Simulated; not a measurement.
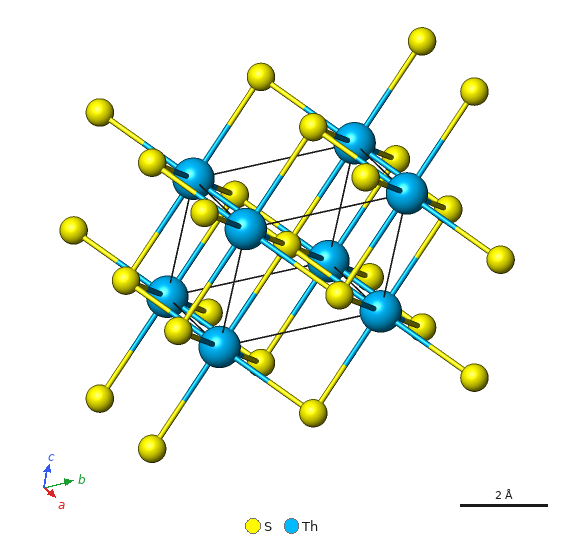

Figure: ball-and-stick view slightly off an axis. The edges of the simulation cell are marked. Every bond is drawn to its end, so some atoms lie outside the box.

```xyz
2
Lattice="0.0000 2.8323 2.8323 2.8323 0.0000 2.8323 2.8323 2.8323 0.0000" Properties=species:S:1:pos:R:3 pbc="T T T"
S     2.8323    2.8323    2.8323
Th    0.0000    0.0000    0.0000
```

Run with DFT, PAW plane waves, PBE and these settings: a cutoff energy of 420 eV, a 10×10×10 grid in reciprocal space, cold smearing of 0.12 eV, no spin polarisation.

> What net charge does each kind of atom have (Bader)?

Th +1.64 e; S -1.64 e.

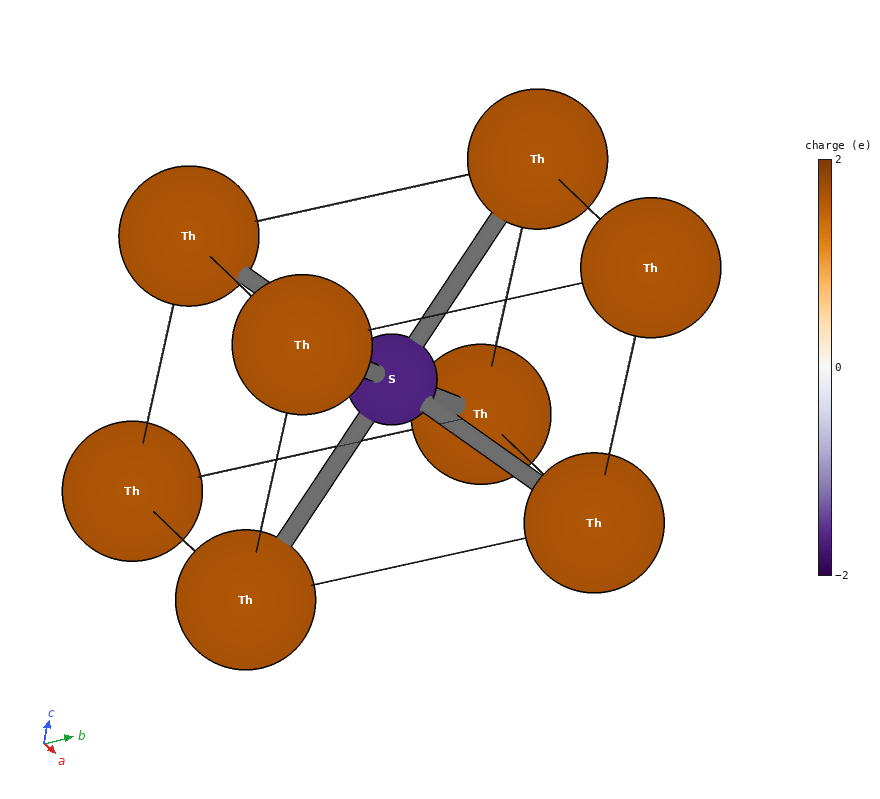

The atoms coloured by those charges.

Note that this is a generated cell, made by putting these elements into a known structure type (the compound may or may not exist in this form), and that it hasn't been relaxed. An electronic-structure calculation with the program was run on it.

Time and hardware: the run behind this (2 atoms in its input) took 9.2 s (wall time) on one thread (processor not recorded). Launch command: `dft run input.yaml --threads 1 --pin off --max-ram 2560MiB --backend cpu --events-out ev --progress --plain --runs-dir out`. The program was a development build.
